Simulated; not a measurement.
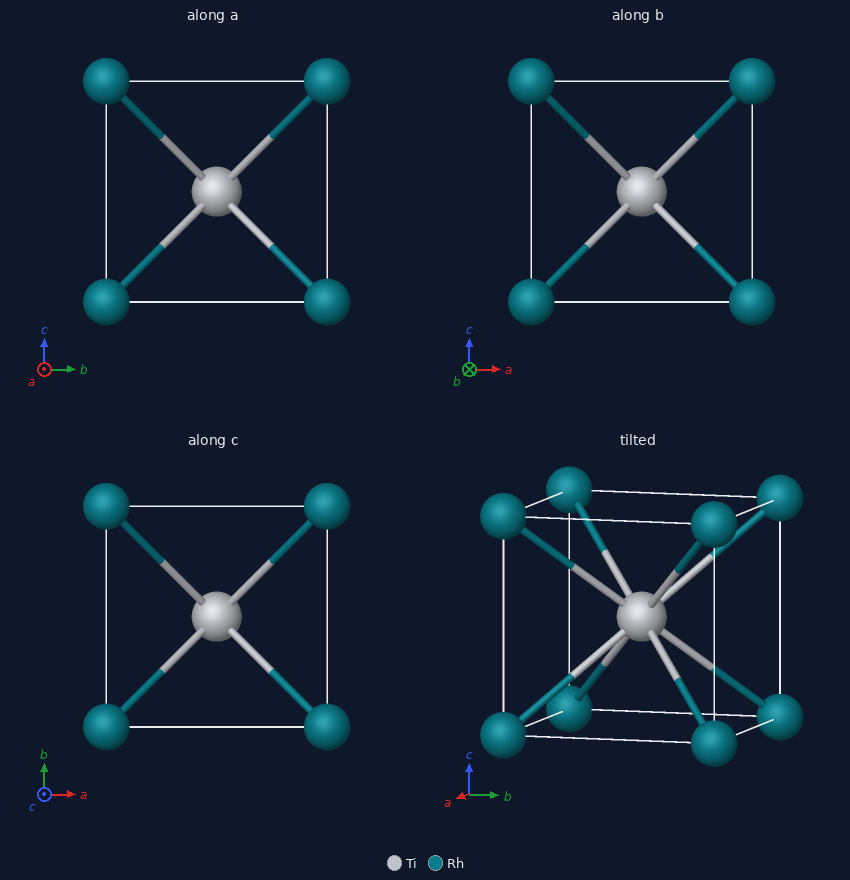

The figure gives a ball-and-stick picture of the atoms, viewed along the a axis, along the b axis, along the c axis and slightly off an axis. Atoms at the boundary of the conventional unit cell (the box) are drawn once for each face, edge or corner they touch.

Lattice parameters: a = 3.110 Å, b = 3.110 Å, c = 3.110 Å, α = 90.00°, β = 90.00°, γ = 90.00°. Put a along x and b in the xy plane.

Question: Put the structure into a POSCAR file.

Answer:
```
Ti Rh
1.0
     3.110    0.000    0.000
     0.000    3.110    0.000
     0.000    0.000    3.110
Ti Rh
1 1
Direct
  0.5000 0.5000 0.5000
  0.0000 0.0000 0.0000
```

Starting structure: a structure type filled with these elements by a generator (whether the compound takes this form wasn't checked). Earlier steps of the study, as a rule a relaxation of our own, may have changed the cell and positions, so they can lie some per cent off the listed ones. A calculation with the program used it as input.

The PBE single point behind this (2 atoms in its input) took 49 s (wall time) on one thread of Intel Xeon at 2.5 GHz (Skylake/Cascade Lake), with a peak memory of 0.45 GiB. The host was shared with other jobs. The program was a development build.
